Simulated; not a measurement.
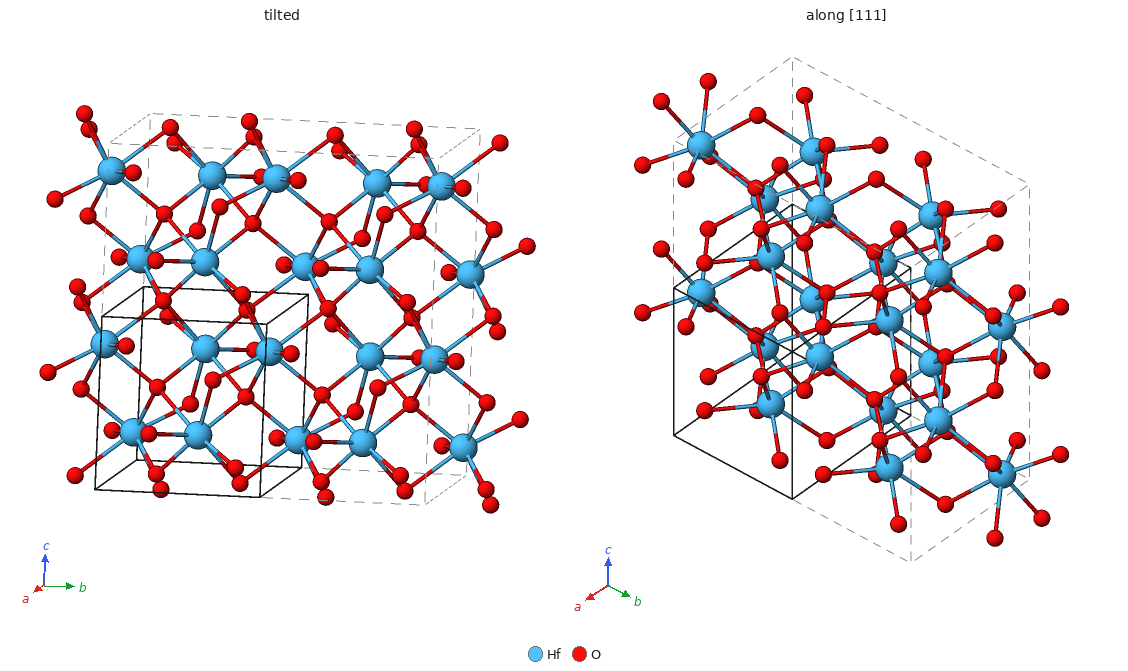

An orthographic ball-and-stick view of the structure, slightly off an axis and along [111]. The solid box is one conventional unit cell, and 1×2×2 cells are shown. A few atoms beyond the faces are included. Cell: a = 5.185 Å, b = 5.254 Å, c = 5.354 Å, α = 90.00°, β = 99.35°, γ = 90.00°.

Caption:

The solid is HfO2. Its lattice is primitive monoclinic, its space group P2_1/c (No. 14). The cell comprises 4 formula units: 4 Hf, 8 O. About every Hf there are seven O at about 2.1 to 2.3 Å. O takes two kinds of site: 4e with four Hf in a distorted tetrahedral arrangement at about 2.2 to 2.3 Å; 4e with three Hf at about 2.1 to 2.2 Å. Not all metal-metal contacts are counted. The bonds build a three-dimensional framework.

Source of the structure: a structure as deposited in the Crystallography Open Database. The cell was then strained or its atoms displaced on purpose. The atoms were relaxed in a fixed cell with the program, DFT, PBE, plane-wave PAW, scalar-relativistic.

Timing: the run behind this (12 atoms in its input) took 70 s on 4 threads of Arm Neoverse V2, with a peak memory of 1.2 GiB. Command: `dft run input.yaml --threads 4 --pin off --max-ram 8192MiB --backend cpu --events-out ev --progress --plain --runs-dir out`. The host was shared, and the program was a development build.
